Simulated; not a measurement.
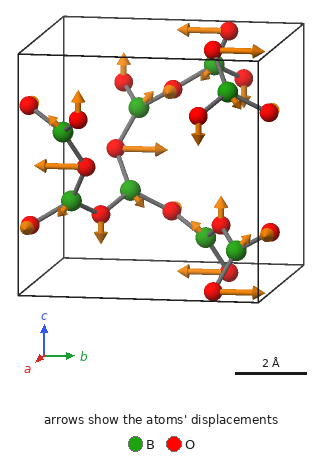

Phonons of crystalline B2O3 (a generated structure), space group I2₁3 (No. 199), at the zone centre. The optical levels lie at 116 (×3), 292 (×3), 400, 454 (×2), 522 (×3), 682 (×3), 701, 916 (×3), 1261 (×3), 1313 (×2), 1419 (×3) cm⁻¹. One mode is drawn. Displacements are drawn as orange arrows; their common scale and sign are arbitrary. A ball-and-stick model of the conventional cell (2 times the calculation's cell), seen slightly off an axis. Lengths and directions refer to the drawn axes.

Method: DFT PBE, scalar-relativistic, plane waves, PAW. Set-up: plane-wave cutoff 420 eV; k-point mesh 6 × 6 × 6; occupations fixed; no spin polarisation.

Frequencies are those without the non-analytic (LO–TO) term.

Question: To which level does it belong?

Answer: The level at 454 cm⁻¹. This is the E mode (doubly degenerate; one member of the set is drawn), optical level 4 of 11, counted from below, Raman-active by symmetry. Atoms of one kind move against one another, with no net shift of any sublattice; it mainly bends the B–O bonds; the kinetic energy is shared as O 92 %, B 8 %.

Time and hardware: the PBE phonon run behind this took 6.3 min of wall time on 4 threads of Arm Neoverse V2, with a peak memory of 2.5 GiB. Command: `dft run input.yaml --threads 4 --pin off --max-ram 8192MiB --backend cpu --events-out ev --progress --plain --runs-dir out`. The host was shared, so the time is rough. The program was a development build.
